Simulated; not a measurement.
Zn (R-3m, No. 166): coordinates from a relaxation with DFT PBE, scalar-relativistic, plane waves, PAW; the starting structure was generated, so it need not be a known form of this composition.

```cif
data_structure
_symmetry_space_group_name_H-M 'R-3m:H'
_symmetry_Int_Tables_number 166
_cell_length_a 2.8038
_cell_length_b 2.8038
_cell_length_c 6.6807
_cell_angle_alpha 90.000
_cell_angle_beta 90.000
_cell_angle_gamma 120.000
_cell_volume 45.48
loop_
_atom_site_label
_atom_site_type_symbol
_atom_site_symmetry_multiplicity
_atom_site_Wyckoff_symbol
_atom_site_fract_x
_atom_site_fract_y
_atom_site_fract_z
_atom_site_occupancy
Zn1 Zn 3 b 0.33333 0.66667 0.16667 1
```

Q: What will a Z-contrast image along [001] show? Simulation: incoherent imaging, intensity Z^1.6 per atom, probe width 0.98 Å, thin sample. The probe carries 25 % of its weight in a tail 2.5 times as wide. Shot noise was added.

A: The columns repeat on a hexagonal net with a repeat of 1.62 Å (plane group p6mm). All columns are alike (Zn). The shortest distance between visible columns is 1.62 Å in projection. Along the beam the structure repeats every 6.68 Å (by the cell; the image doesn't show it).

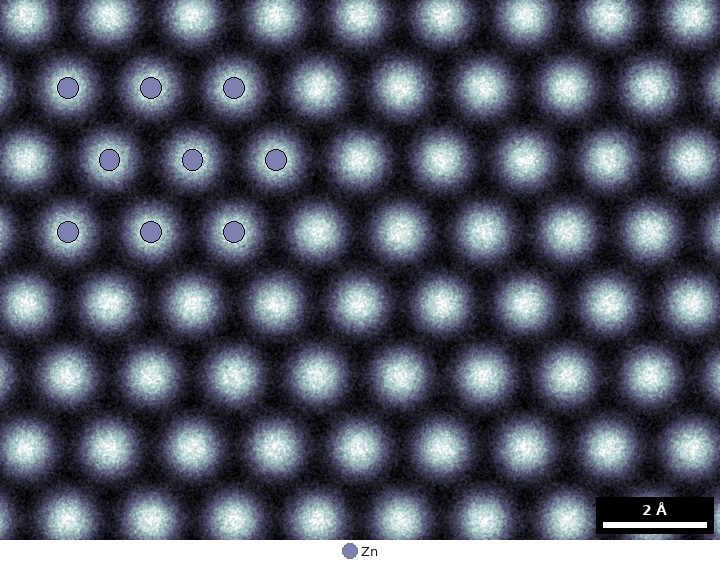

The simulated image, with the columns of the model marked in one corner.

Run time: the PBE cell relaxation behind this needed 1.8 min (wall time) on one thread (processor not recorded). The program was a development build.
